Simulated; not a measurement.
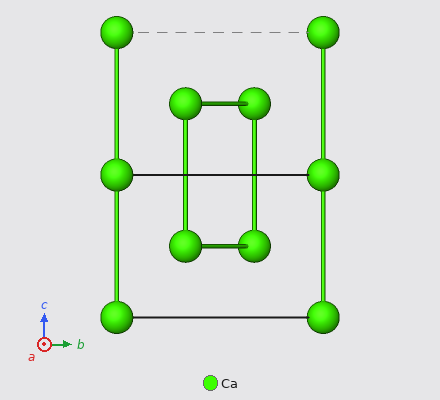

The structure, seen along [100]; the drawing may span several cells.

Structure (in its standard cell), the input geometry of an electronic-structure calculation (not necessarily at equilibrium); the starting structure was generated, so it need not be a known form of this composition:

```xyz
3
Lattice="6.3647 0.0000 0.0000 -3.1823 5.5120 0.0000 0.0000 0.0000 3.8042" Properties=species:S:1:pos:R:3 pbc="T T T"
Ca    0.0000    0.0000    0.0000
Ca    0.0000    3.6746    1.9021
Ca    3.1823    1.8373    1.9021
```

Predict the [100] zone-axis pattern (200 kV, kinematic, B = 1 Å²).

The spots form a rectangular net whose two shortest vectors correspond to d = 5.51 Å and 3.80 Å, 90.0° apart. They are 0 1 0 (itself too weak to see) and 0 0 1. The pattern has symmetry 2mm. Reflections such as 0 1 0, 0 2 0, 0 1 -2 are allowed by the space group alone, but for these atoms absent or too weak to see.

Strongest reflections with d > 1.17 Å, one of each family (|F|² from tabulated Gaussian fits of the electron scattering factors, times a small damping for the curvature of the Ewald sphere):

```json
{"hkl": "0 1 1", "d (Å)": "3.131", "I (strongest = 100)": "100"}
{"hkl": "0 0 2", "d (Å)": "1.902", "I (strongest = 100)": "73"}
{"hkl": "0 3 0", "d (Å)": "1.837", "I (strongest = 100)": "67"}
{"hkl": "0 2 1", "d (Å)": "2.232", "I (strongest = 100)": "47"}
{"hkl": "0 0 1", "d (Å)": "3.804", "I (strongest = 100)": "37"}
{"hkl": "0 3 2", "d (Å)": "1.321", "I (strongest = 100)": "27"}
```

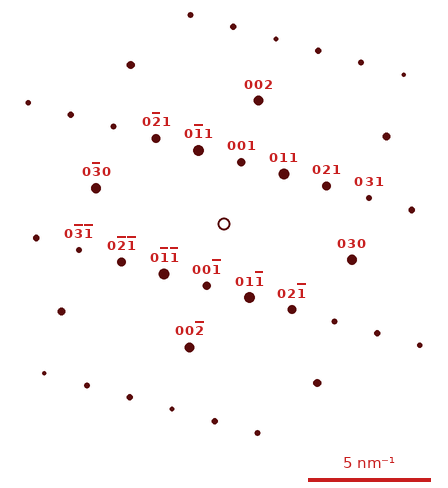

Calculated pattern, seen from the source side with [100] pointing towards the source.

Timing: the run behind this (3 atoms in its input) took 5.6 s of wall time on 2 threads (processor not recorded). The program was a development build.
